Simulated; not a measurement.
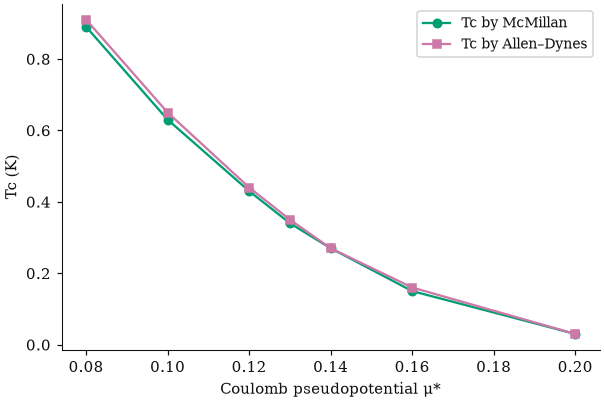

Computed with an electronic-structure code: plane-wave density functional theory, PAW datasets, Methfessel-Paxton smearing 0.2 eV: electron-phonon coupling from a displaced supercell and closed forms of the transition temperature against the Coulomb pseudopotential; spin fluctuations left out. Level: PBE, no spin polarisation.

```json
{"setting": "PAW set", "value": "soft_2"}
{"setting": "wave cutoff", "value": "420 eV"}
{"setting": "k mesh", "value": "10×10×10"}
{"setting": "supercell", "value": "(2, 2, 2)"}
{"setting": "fine mesh", "value": "20×20×20"}
```

Cell as given: a = 3.903 Å, b = 3.903 Å, c = 3.903 Å, α = 90.00°, β = 90.00°, γ = 90.00°; 2 atoms.

Figure. Tc by McMillan and Tc by Allen–Dynes against Coulomb pseudopotential μ* for CaTl, space group Pm-3m (No. 221) (cell built by us, not taken from a database).

The Tc by McMillan falls from 0.89 K at Coulomb pseudopotential μ* 0.08 to 0.03 K at 0.20. The Tc by Allen–Dynes falls from 0.91 K at Coulomb pseudopotential μ* 0.08 to 0.03 K at 0.20. The electron-phonon coupling λ is 0.456. The logarithmic mean phonon energy is 6.65 meV. The density of states at the Fermi level, per spin, is 0.508 1/eV/cell.

Limits of the calculation: no spin-orbit coupling, which matters for these elements; not converged in the fine mesh; small supercell, couplings not converged in it.

Input file:
```
crystal:
  lattice:
    - [3.9029085749, 0.0, 0.0]
    - [0.0, 3.9029085749, 0.0]
    - [0.0, 0.0, 3.9029085749]
  atoms:
    - { symbol: Ca, position: [0.0, 0.0, 0.0] }
    - { symbol: Tl, position: [0.5, 0.5, 0.5] }
basis:
  ecutwfc: 420
  ecutrho_ratio: 4
kpoints:
  mp_grid: { grid: [10, 10, 10] }
hamiltonian:
  xc: pbe
scf:
  occupations: { method: methfessel_paxton, width: 0.2 }
output: {}
phonons:
  supercell: [2, 2, 2]
  qpath:
    path:
      - [[0.0, 0.0, 0.0], [0.0, 0.5, 0.0], [0.5, 0.5, 0.0], [0.0, 0.0, 0.0], [0.5, 0.5, 0.5], [0.0, 0.5, 0.0]]
      - [[0.5, 0.5, 0.5], [0.5, 0.5, 0.0]]
    npoints: 6
  electrical_resistivity: { mesh: [20, 20, 20], temperatures: [50, 100, 200, 300, 500] }
  superconductivity: { mesh: [20, 20, 20], eliashberg_equations: false }
```

Run as:
```bash
dft run input.yaml --threads 8 --pin off --max-ram 15360MiB --backend cpu --events-out ev --progress --plain --runs-dir out
```

Timing: the PBE phonon run behind this took 38 s (wall time) on 8 threads of Arm Neoverse V2, with a peak memory of 2.8 GiB. The host was shared, so the time is rough. The program was a development build.
